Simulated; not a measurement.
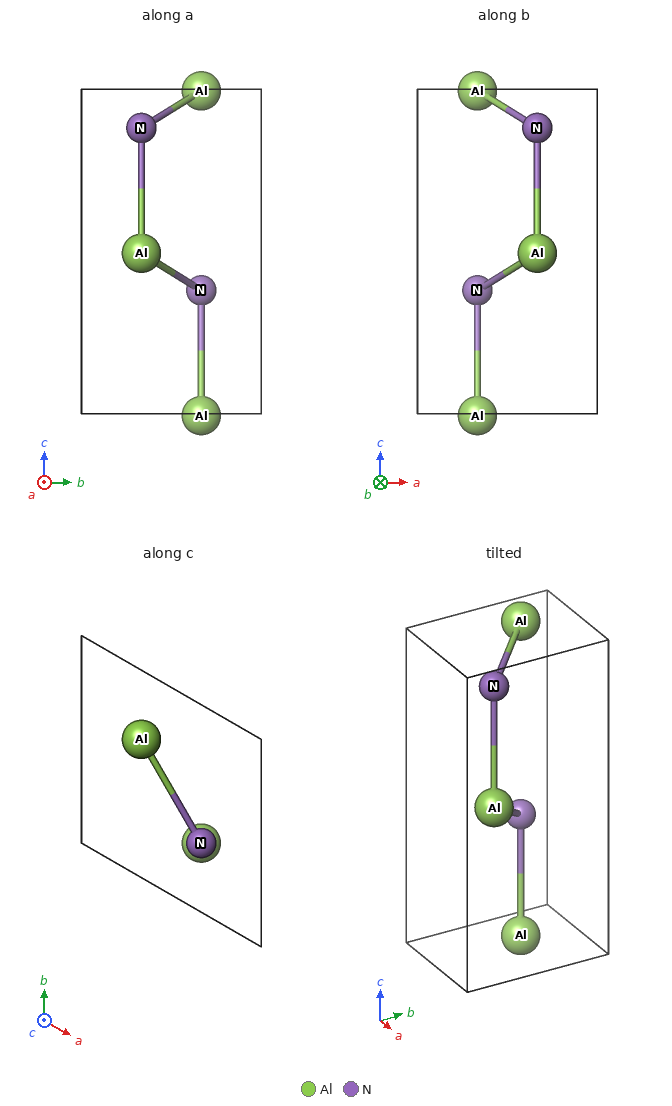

An orthographic ball-and-stick view of the structure, along the a axis, along the b axis, along the c axis and slightly off an axis. Atoms at the boundary of the conventional unit cell (the box) are drawn once for each face, edge or corner they touch.

Lattice parameters: a = 3.153 Å, b = 3.153 Å, c = 4.936 Å, α = 90.00°, β = 90.00°, γ = 120.00°. Put a along x and b in the xy plane.

Write the structure as a POSCAR file, with free fractional coordinates to two decimals.

```
Al N
1.0
     3.153    0.000    0.000
    -1.577    2.731    0.000
     0.000    0.000    4.936
Al N
2 2
Direct
  0.3333 0.6667 0.99
  0.6667 0.3333 0.49
  0.3333 0.6667 0.38
  0.6667 0.3333 0.88
```

The initial geometry was a structure type filled with these elements by a generator (whether the compound takes this form wasn't checked). The cell was then strained or its atoms displaced on purpose. An electronic-structure calculation with the program was run on it.

Run time: the PBE single point behind this (4 atoms in its input) took 4.3 s of wall time on 2 threads of Arm Neoverse N1, with a peak memory of 0.33 GiB. The host was shared, so the time is rough. The program was a development build.
